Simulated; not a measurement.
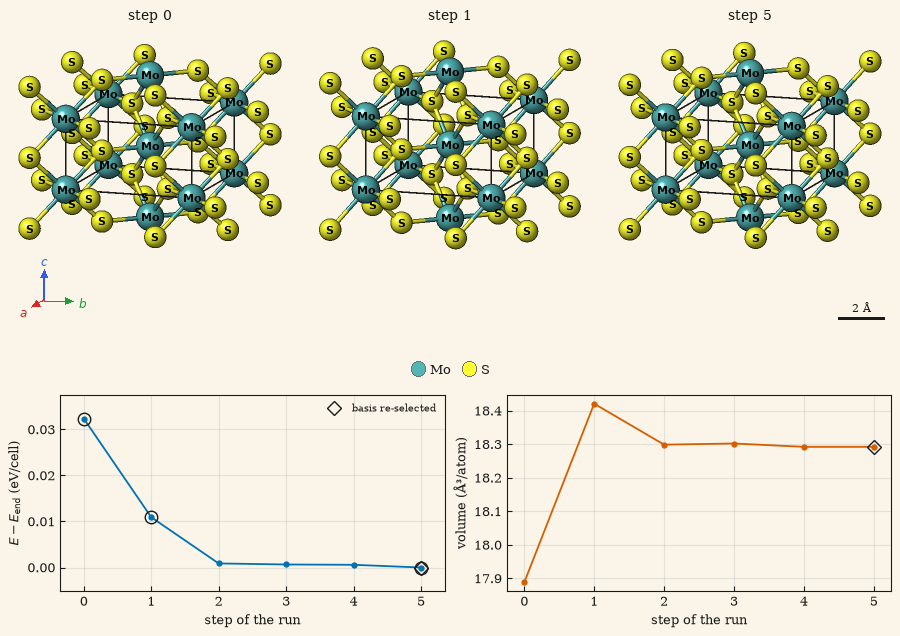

Frames of a relaxation of solid MoS$_{2}$ (built on the rutile type), marked on the history of the run. A ball-and-stick model of the cell of the calculation, seen slightly off an axis.

All numbers below come from DFT, r2SCAN+rVV10, plane waves, PAW. Set-up: plane-wave cutoff 500 eV; k-point mesh 4 × 4 × 8; occupations fermi dirac; smearing width 0.03 eV; no spin polarisation; cell and atoms relaxed; force threshold 0.01 eV/Å; at most 120 steps.

What happens along the run?

The energy falls by 32.4 meV per cell of the calculation in 4 accepted moves (5 points after the start). The largest force component goes from 0.07 to under 0.0001 eV/Å. Pressure: 2.89 GPa at the start and 0.00 GPa at the end. At 1 point the geometry stayed and the basis and grid were re-selected for the new cell (energy shift of 0.6 meV per cell of the calculation at most each time). The largest moves relative to the cell, 0.018 Å, are those of S atoms. Mo stays in place. The volume changes by +2.3 %, with a = b 5.823 → 5.830 Å (+0.1 %), c 3.166 → 3.229 Å (+2.0 %). Some distances before and after: Mo–S 2.345 → 2.366 Å, Mo–S 2.376 → 2.386 Å. The space group stays P4_2/mnm (No. 136). From step 0 to 1: S atoms move most (0.03 Å), volume +3.0 %, energy −21.4 meV per cell of the calculation. From step 1 to 5: volume −0.7 %, energy −10.9 meV per cell of the calculation.

| step | E − E(0), meV/atom | largest force component, eV/Å | pressure, GPa | volume, Å³/atom | note |
| --- | --- | --- | --- | --- | --- |
| 0 | 0.00 | 0.0697 | 2.89 | 17.888 |  |
| 1 | -3.57 | 0.0218 | -0.72 | 18.421 |  |
| 2 | -5.25 | 0.0157 | -0.04 | 18.299 |  |
| 3 | -5.28 | 0.0111 | -0.06 | 18.302 |  |
| 4 | -5.30 | 0.0000 | 0.00 | 18.292 |  |
| 5 | -5.39 | 0.0000 | 0.00 | 18.292 | same geometry, new basis |

The r2SCAN+rVV10 relaxation behind this (6 atoms in its input) took 2 min on 2 threads of Arm Neoverse N1, with a peak memory of 0.73 GiB. Launch command: `dft run input.yaml --threads 2 --pin off --max-ram 2211MiB --backend cpu --events-out ev --progress --plain --runs-dir out`. The host was shared with other jobs. The program was a development build.
